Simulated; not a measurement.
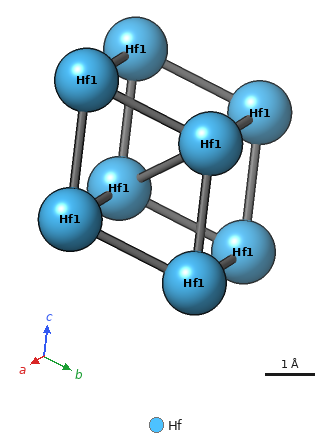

The structure as given in the input (ball-and-stick view of the cell of the calculation, seen slightly off an axis; atoms are numbered from 1 in the order of the input). An atom can appear more than once, as a periodic image. Near neighbours in the periodic cell (some may lie outside the picture): Hf has 8 Hf at 2.92 Å.

# Hf: a failed or faulty run and its cure

System: Hf (Im-3m, 1 atom in the cell).
Method of the first run: DFT, PBEsol, all-electron LAPW.

Text and figures count atoms from 1; the logs count them from 0 in places.

**Input file, the first run**
```yaml
crystal:
  lattice:
    - [-1.6860236848, 1.6860236848, 1.6860236848]
    - [1.6860236848, -1.6860236848, 1.6860236848]
    - [1.6860236848, 1.6860236848, -1.6860236848]
  atoms:
    - { symbol: Hf, position: [0.0, 0.0, 0.0] }
kpoints:
  mp_grid: { grid: [15, 15, 15] }
scf:
  occupations: { method: fermi_dirac, width: 0.08 }
  max_iter: 60
hamiltonian:
  xc: pbesol
  pseudopotentials: { kind: all_electron, lapw: { basis_error: 0.001 } }
output:
  forces: true
  stress: true
  eigenvalues: true
  populations: true
magnetization:
  spin_polarized: 2.5
```

Command:
```bash
dft run input.yaml --threads 1 --pin off --max-ram 2048MiB --backend cpu --events-out ev --progress --plain --runs-dir out
```

Hardware: 1 thread of Arm Neoverse V1, 112 GiB of memory available, shared host.

**Output (the first run)**
```
Error: YAML parse error: error: line 22 column 19: invalid boolean (strict mode expects true/false)
  --> <input>:22:19
   |
20 |   populations: true
21 | magnetization:
22 |   spin_polarized: 2.5
   |                   ^ invalid boolean (strict mode expects true/false)
```

> What should be changed in this input?

A setting was made wrong on purpose: a value of the wrong type (`magnetization.spin_polarized`). The program refused the input: “YAML parse error: error: line 22 column 19: invalid boolean (strict mode expects true/false) --> <input>:22:19 | 20 | populations: true 21 | magnetization: 22 | spin_polarized: 2.5 | ^ invalid boolean (strict mode expects true/false)”

A run of the same system that converges differs from this input as follows (lines with − go, lines with + come):
```diff
-  max_iter: 60
-magnetization:
-  spin_polarized: 2.5
```

**Output, shortened to warnings, some set-up lines, iterations and results (the second run)**
```
Basis set: ecut = 255.2667857262986 eV, 177 PW (Γ), exchange–correlation at level 2
Symmetry: 48 space group operations
k-points: 120 of 3375
Initial density: superposition of atomic densities (chi_scale 0.1, normalization cell)
[...]
SCF iter   1: F=—  HF=-410126.808908 eV  |F-HF|=—  |Δ(HF+E_count)|=         —  Δρ=1.81e-2  dr2=4.88e-2  ethr=1.35e-4  ⟨swp⟩=2.9  Hψ=16915  notcnv=0
SCF iter   2: F=—  HF=-410126.728070 eV  |F-HF|=—  |Δ(HF+E_count)|=   8.08e-2  Δρ=9.38e-3  dr2=1.54e-2  ethr=1.35e-4  ⟨swp⟩=2.0  Hψ=8171  notcnv=0
SCF iter   3: F=—  HF=-410126.706120 eV  |F-HF|=—  |Δ(HF+E_count)|=   2.19e-2  Δρ=7.96e-3  dr2=1.16e-2  ethr=4.26e-5  ⟨swp⟩=2.0  Hψ=7974  notcnv=0
SCF iter   4: F=—  HF=-410126.702738 eV  |F-HF|=—  |Δ(HF+E_count)|=   3.38e-3  Δρ=4.63e-3  dr2=4.45e-3  ethr=3.22e-5  ⟨swp⟩=2.0  Hψ=7974  notcnv=0
SCF iter   5: F=—  HF=-410126.702345 eV  |F-HF|=—  |Δ(HF+E_count)|=   3.93e-4  Δρ=1.22e-3  dr2=3.70e-4  ethr=1.03e-6  ⟨swp⟩=2.0  Hψ=13423  notcnv=0
SCF iter   6: F=—  HF=-410126.702355 eV  |F-HF|=—  |Δ(HF+E_count)|=   1.02e-5  Δρ=2.61e-4  dr2=1.18e-5  ethr=1.03e-6  ⟨swp⟩=2.0  Hψ=7975  notcnv=0
SCF iter   7: F=—  HF=-410126.702355 eV  |F-HF|=—  |Δ(HF+E_count)|=   1.86e-7  Δρ=4.30e-5  dr2=2.56e-7  ethr=3.27e-8  ⟨swp⟩=2.0  Hψ=7975  notcnv=0
SCF iter   8: F=-410126.702355 eV  HF=-410126.702355 eV  |F-HF|=7.57e-10  |Δ(HF+E_count)|=   4.19e-8  Δρ=6.66e-6  dr2=4.47e-9  ethr=7.12e-10  ⟨swp⟩=2.0  Hψ=7975  notcnv=0
SCF 1 converged in 8 iterations: F = -410126.702355 eV  dr2 = 4.47e-9
SCF converged after 8 iterations
Free energy (F): -410126.702355 eV
Harris-Foulkes:  -410126.702355 eV  (|F-HF|=7.57e-10)
Internal energy: -410126.669056 eV  (E = F + TS)
E sigma→0 (E₀):  -410126.685706 eV
Entropy (-TS):   -0.033299 eV (-33.299 meV/atom)
Fermi energy:    23.323636 eV
--- Per-component energies (eV) ---
  E_band       = -1625.920559
  E_kinetic    = 456306.785429
  E_xc         = -8292.579798
  E_electrostatic = -858140.874687  (all electrons and nuclei)
  E_smearing   = -0.033299  (= −TS)
  E_closure    = 0.000000  (closes the sum)
  E_atoms      = -410119.037880  (free atoms, spherical and without spin; not in F)
  Σ components = -410126.702355   (vs F -410126.702355, Δ=0.00e0)
  Basis errors (estimates in eV, not in F): energy 2.3e-4 per atom: plane waves 2.2e-4 (1.1e-4 summed), levels above the bands 3.9e-54, relativity 4.1e-8, radial functions 9.1e-6, core shells 1.4e-6; eigenvalues (radial functions only) 1.1e-6; not estimated: angular momenta, meshes, grids; target …
--- Forces (eV/Å), atoms counted from 1 ---
  atom   1  Hf     0.00000000     0.00000000    -0.00000000
  max |Σ_I F_I| component: 1.07e-31 eV/Å
--- Stress (GPa, compression-positive) ---
       13.354755      -0.000000       0.000000
       -0.000000      13.354755      -0.000000
        0.000000      -0.000000      13.354755
  P = ⅓ Tr σ = 13.3548 GPa (133.548 kbar)
--- Löwdin populations: 1 site ---
  site symbol       q [e]
     0     Hf     71.9651
  spilling = 0.000485 (of n_electrons = 72.000000)
```

**The two runs side by side**

```tsv
quantity	the first run	the second run
outcome	refused	converged
free energy per atom (eV)	–	−410126.7024
pressure (GPa)	–	13.35
volume per atom (Å³)	–	19.17
largest force (eV/Å)	–	0.000
SCF iterations	–	8
irreducible k-points	–	120
plane waves at Γ	–	177
```

Notes on the second run: Spin–orbit coupling is left out, which matters for Hf. The cell is under a pressure of 13.4 GPa at this level, so it is not at its volume of zero pressure.
